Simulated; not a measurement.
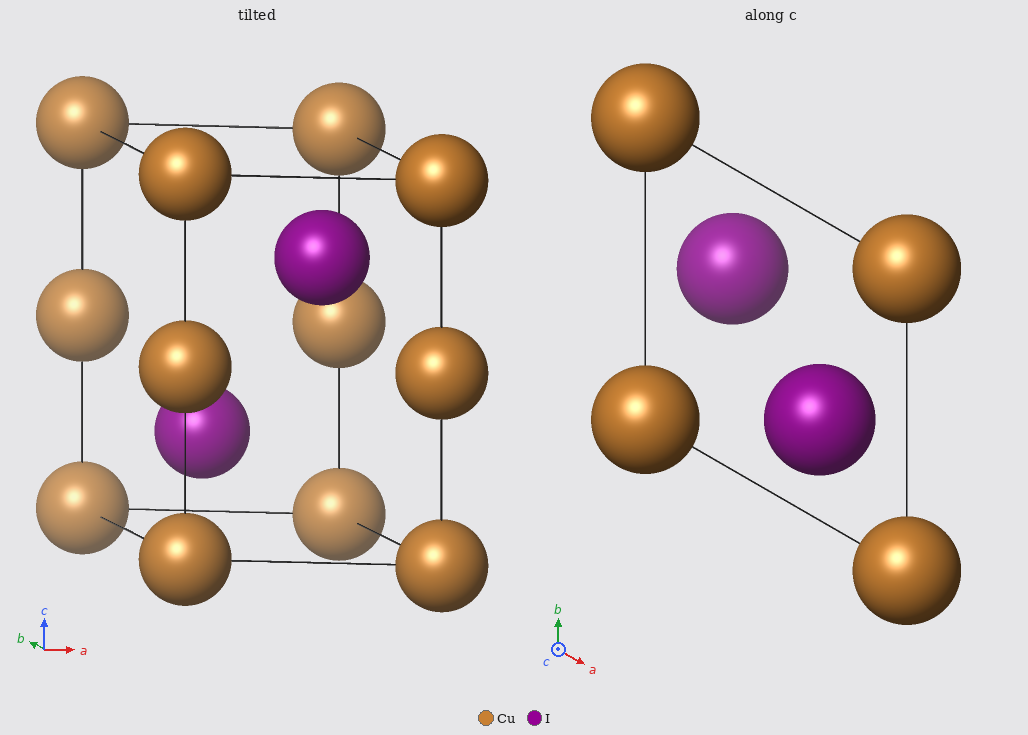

Shown here is a spheres-only view of the crystal, taken slightly off an axis and along the c axis. The edges of the conventional unit cell are marked.

CuI, nickel arsenide (NiAs) type, space group P6_3/mmc (No. 194), a = 4.147 Å, b = 4.147 Å, c = 6.336 Å, α = 90.00°, β = 90.00°, γ = 120.00°. The structure was taken from a structure type filled with these elements by a generator (whether the compound takes this form wasn't checked). Earlier steps of the study may have refined or changed the cell and positions. A calculation with the program used it as input.

This one geometry was computed with an electronic-structure code (DFT, plane waves, PAW) at six levels of theory: PBE, LDA, dielectric-dependent PBE0 (fraction 1/eps_inf of PBE), PBE0, PBE with spin-orbit coupling and HSE06. It was relaxed beforehand with r2SCAN.

### Which level gives the highest pressure at this volume, and what does that say about its equilibrium volume?

Highest: PBE (0.6 GPa), dielectric-dependent PBE0 (fraction 1/eps_inf of PBE) (0.7 GPa), PBE0 (1.0 GPa), PBE with spin-orbit coupling (0.7 GPa) and HSE06 (1.0 GPa), which points to the largest equilibrium volume. Lowest, with the smallest volume: LDA (-5.1 GPa). Levels within 0.5 GPa of each other can't be told apart.

### How does the band gap change with the level of theory?

LDA: a gap of 0.39 eV, indirect; PBE with spin-orbit coupling: a gap of 0.42 eV, indirect; PBE: a gap of 0.48 eV, indirect; dielectric-dependent PBE0 (fraction 1/eps_inf of PBE): a gap of 1.20 eV, indirect; HSE06: a gap of 1.91 eV, indirect; PBE0: a gap of 2.58 eV, indirect.

### Collect the results in a table.

| level | cutoff (eV) | k-mesh of the run's cell | gap (eV) | pressure (GPa) |
| --- | --- | --- | --- | --- |
| PBE | 420 | 12×12×4 | 0.48 | 0.6 |
| LDA | 420 | 12×12×4 | 0.39 | -5.1 |
| dielectric-dependent PBE0 (fraction 1/eps_inf of PBE) | 420 | 6×6×4 | 1.20 | 0.7 |
| PBE0 | 420 | 6×6×4 | 2.58 | 1.0 |
| PBE with spin-orbit coupling | 420 | 12×12×4 | 0.42 | 0.7 |
| HSE06 | 420 | 6×6×4 | 1.91 | 1.0 |

Gaps are taken on the k-mesh, the band path or extra points of each run.

Timing: 6 timed runs behind this (inputs of 4 atoms) took 14 s to 14 min of wall time each (median 6 min), on 2 threads of Intel Xeon at 2.5 GHz (Skylake/Cascade Lake). For example: LDA single point, 14 s; PBE band structure, 27 s; PBE0 single point, 10 min; HSE06 single point, 11 min. Launch command: `dft run input.yaml --threads 2 --pin off --max-ram 2211MiB --backend cpu --events-out ev --progress --plain --runs-dir out`. The times give a sense of scale, and aren't a controlled comparison. The hosts were shared, so the times are rough. The program was a development build.
